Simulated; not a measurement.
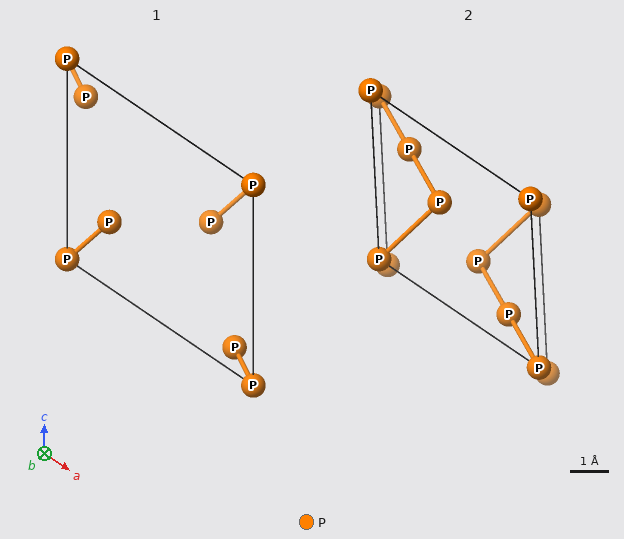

Two geometries of crystalline P (built on the random type) (coarse preliminary run), drawn at one scale. One is the start of a relaxation, the other its converged end. The picture is a ball-and-stick view of the cell of the calculation, seen along the b axis.

Theory: DFT PBE, scalar-relativistic, plane waves, PAW. Settings: plane-wave cutoff 420 eV; k-point mesh 4 × 4 × 4; occupations gaussian; smearing width 0.1 eV; no spin polarisation; cell and atoms relaxed; force threshold 0.04 eV/Å; at most 70 steps.

> Which geometry has the lower energy?

Structure 2 is the relaxed one. Case: random cell with space group I4/m (No. 87). The energy falls by 5352 meV per atom in 20 accepted moves (24 points after the start). The largest force component goes from 29 to 0.00029 eV/Å. The pressure goes from 62.06 to −0.04 GPa. The line search rejected the trial steps at points 6, 16, 22 of the run, counted from 0. At 1 point the geometry stayed and the basis and grid were re-selected for the new cell (energy shift of 0.4 meV per atom at most each time). The largest moves relative to the cell, 1.02 Å, are those of P atoms. The drawn cell changes as follows: a = b = c 6.091 → 5.213 Å (−14.4 %), α 117.4° → 120.9°, β 117.4° → 120.9°, γ 94.6° → 88.5°; the volume changes by −40.3 %. Among the contacts that change: P–P 4.326 → 2.300 Å, P–P 3.680 → 2.301 Å, P–P 2.227 → 3.253 Å, P–P 1.575 → 2.300 Å. The space group (tolerance 0.01 Å) goes from I4/m (No. 87) to I4/mmm (No. 139).

Timing: the PBE cell relaxation behind this (5 atoms in its input) took 38 s on one thread (processor not recorded). The program was a development build.
